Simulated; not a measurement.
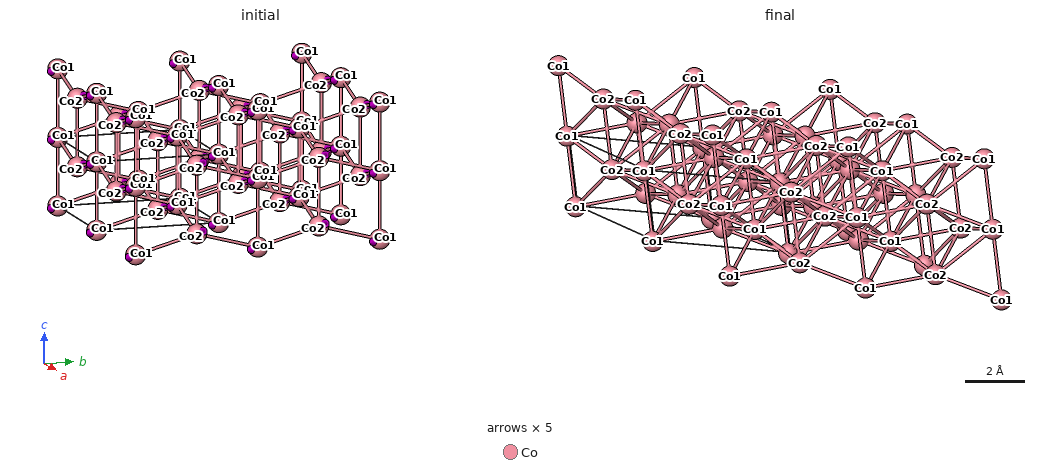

The structure of solid Co (a generated structure, set up in I4_1/amd) before (left) and after (right) a relaxation, at one scale. The purple arrows give the displacements (the part carried along by the change of the cell is left out), magnified 5 times.

A ball-and-stick model of the conventional cell (2 times the calculation's cell), repeated 2 × 2 × 2 with one cell outlined, seen slightly off an axis. Lengths and directions refer to the drawn axes.

Phase: beta-Sn type.

Theory: DFT, revPBE, plane waves (420 eV) with PAW, scalar-relativistic. (plane-wave cutoff 420 eV; k-point mesh 15 × 15 × 10; occupations fermi dirac; smearing width 0.05 eV; collinear spin; cell and atoms relaxed; force threshold 0.01 eV/Å; at most 60 steps)

Q: Describe what moved and what it gained.

A: The run was cut off at its time limit before the relaxation converged, so the last structure is only a point on the way. The largest moves relative to the cell, 0.16 Å, are those of Co1 and Co2. Co1 goes along [1 −1 0]. Cell: a = b 4.400 → 4.685 Å (+6.5 %), c 2.402 → 2.464 Å (+2.6 %), α 90.0° → 102.1°, β 90.0° → 102.1°, γ 90.0° → 56.0°. Volume −6.3 %. Near-neighbour distances that change, for instance: Co1–Co1 3.335 → 2.522 Å, Co1–Co2 2.844 → 2.549 Å, Co1–Co2 (another image) 2.280 → 2.459 Å, Co1–Co2 (another image) 2.280 → 2.425 Å. New near contacts form: Co1–Co1 (3.34 → 2.52 Å), Co2–Co2 (3.34 → 2.52 Å). Bond angles that change, for instance: Co2–Co1–Co2 94.0° → 142.1°, Co2–Co1–Co2 94.0° → 62.2°, Co2–Co1–Co2 94.0° → 109.9°. The space group (tolerance 0.01 Å) goes from I4_1/amd (No. 141) to C2/c (No. 15). After 25 accepted moves (27 points after the start) the energy has fallen by 1.018 eV per cell of the calculation. The largest force component goes from 0.00064 to 0.00012 eV/Å. Pressure: 11.31 GPa at the start and 0.00 GPa at the end. The line search rejected the trial step at point 25 of the run, counted from 0. At 1 point the geometry stayed and the basis and grid were re-selected for the new cell (energy shift of 0.170 eV per cell of the calculation at most each time). The program noted that the starting moments weren't kept.

Cost: the revPBE relaxation behind this (2 atoms in its input) was stopped at its time limit after 27 min of wall time on 2 threads of Intel Xeon Platinum 8259CL (Skylake/Cascade Lake), with a peak memory of 0.95 GiB. Command: `dft run input.yaml --threads 2 --pin off --max-ram 5120MiB --backend cpu --events-out ev --progress --plain --runs-dir out`. The host was shared, and the program was a development build.
